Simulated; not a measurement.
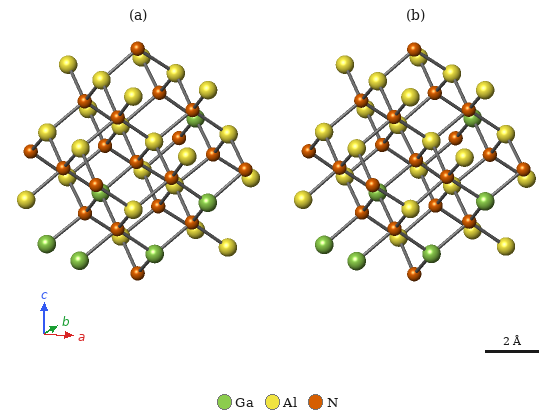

The structure of crystalline Ga8Al24N32 (a generated structure, set up in P1) before (left) and after (right) a relaxation, at one scale.

A ball-and-stick model of the atoms within 5.0 Å of the atom that moves most (axes of the cell of the calculation), seen slightly off an axis.

Computed with DFT, PBEsol, PAW, plane waves. Set-up: plane-wave cutoff 420 eV; k-point mesh 1 × 1 × 1; mesh shifted by (0.25, 0.25, 0.25); no spin polarisation; cell relaxed at fixed shape; force threshold 0.03 eV/Å; at most 80 steps.

> Summarise the run.

An N atom moves most: 0.12 Å along [3 2 2]. Largest moves by element: N 0.12 Å, Ga 0.06 Å, Al 0.06 Å. The lattice vectors keep their values. Near-neighbour distances that change, for instance: Ga–N 1.842 → 1.952 Å, Al–N 1.985 → 1.894 Å, Al–N 1.963 → 1.898 Å, Ga–N 1.889 → 1.948 Å. Among the angles between lasting bonds that change: Ga–N–Al 111.7° → 107.6°, Al–N–Al 107.5° → 111.5°, N–Al–N 112.3° → 108.4°. The space group stays P1 (No. 1). The energy falls by 21.2 meV per atom in 4 geometry steps. Largest force component: 1.8 eV/Å at the start, 0.023 eV/Å at the end. Pressure: 0.63 GPa at the start and 0.00 GPa at the end. Cost: 12 s on 1 × NVIDIA GB300 Max-Q with 8 threads of Arm Neoverse-V2, peak memory 1.9 GiB.
